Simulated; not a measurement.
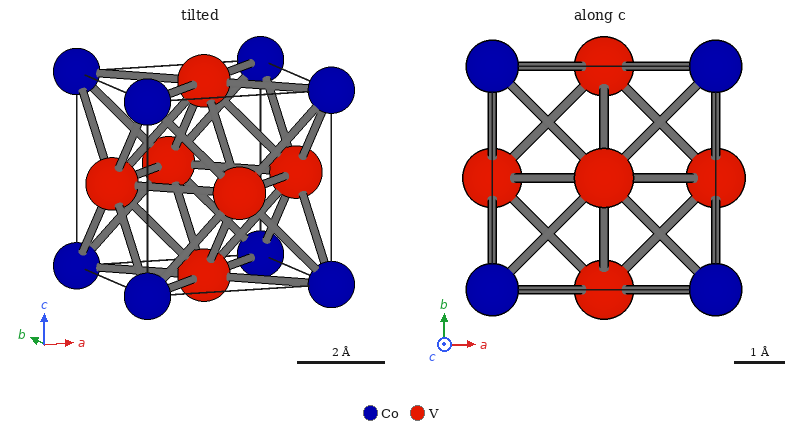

The crystal in a ball-and-stick representation, seen slightly off an axis and along the c axis. Thin lines show the conventional unit cell, with boundary atoms drawn in all their periodic places. Cell: a = 4.55 Å, b = 4.55 Å, c = 4.55 Å, α = 90.00°, β = 90.00°, γ = 90.00°.

The geometry is that of a generated cell, made by putting these elements into a known structure type (the compound may or may not exist in this form), without relaxation. It was run through an electronic-structure code as a DFT input.

> Characterise what is shown.

The structure is one of V$_{3}$Co. The lattice is primitive cubic and the space group Pm-3m (No. 221). Prototype: Cu₃Au (L1₂) type. With Z = 1, the cell contains 3 V, 1 Co. The coordination shell of Co holds twelve V in a cuboctahedral arrangement at about 3.2 Å. Each V atom is coordinated by eight V and four Co in a cuboctahedral arrangement (about 3.2 Å to V, 3.2 Å to Co). The bonds build a three-dimensional framework.

The numbers come from DFT, PAW plane waves, r2SCAN, spin-orbit, using a cutoff energy of 500 eV, k-mesh 5×5×5, Gaussian smearing of 0.14 eV, spinor wavefunctions.

> Which atoms carry magnetic moments in this run, and how do they order?

The state reached is ferrimagnetic. Sizes: V 2.2 to 2.4 μB and Co 1.9 μB; net moment 1.5 μB in the run's cell of 4 atoms.

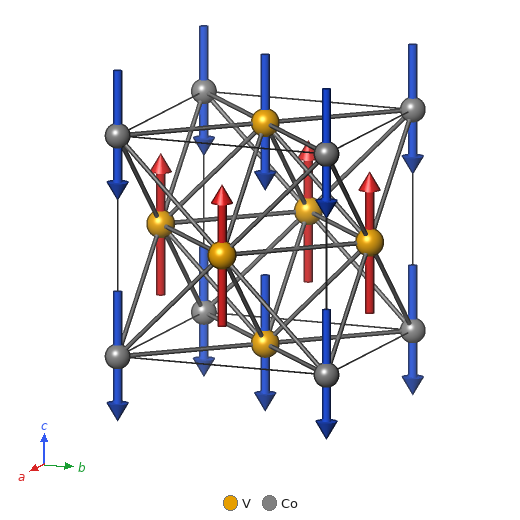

Site moments above 0.25 μB as arrows, small induced ones on non-metal atoms left out (red along the largest or up, blue against, purple across). The run's cell of 4 atoms is drawn.

> Is it conducting or gapped at this level?

No gap: in this calculation bands cross the Fermi level.

> How charged are the atoms, by the Bader scheme?

V +0.23 e; Co -0.70 e.

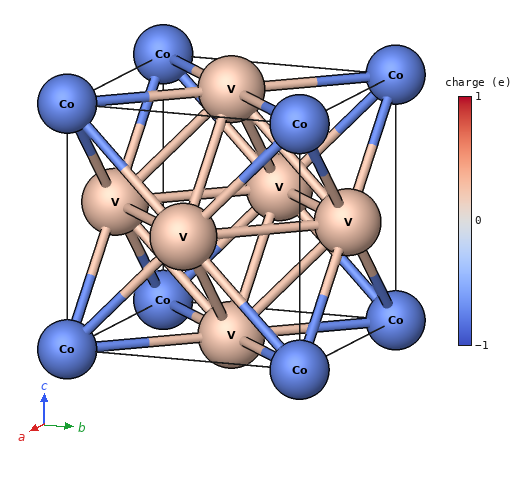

The atoms coloured by those charges. The run's cell of 4 atoms is drawn.

> Does the calculation find this structure at rest?

No. All forces vanish to within 0.01 eV/Å. The pressure is -19.5 GPa, so the cell would contract.

The run behind this (4 atoms in its input) took 1.8 min of wall time on 2 threads of Intel Xeon Platinum 8488C (Sapphire Rapids), with a peak memory of 1.2 GiB. Command: `dft run input.yaml --threads 2 --pin off --max-ram 5120MiB --backend cpu --events-out ev --progress --plain --runs-dir out`. The host was shared with other jobs. The program was a development build.
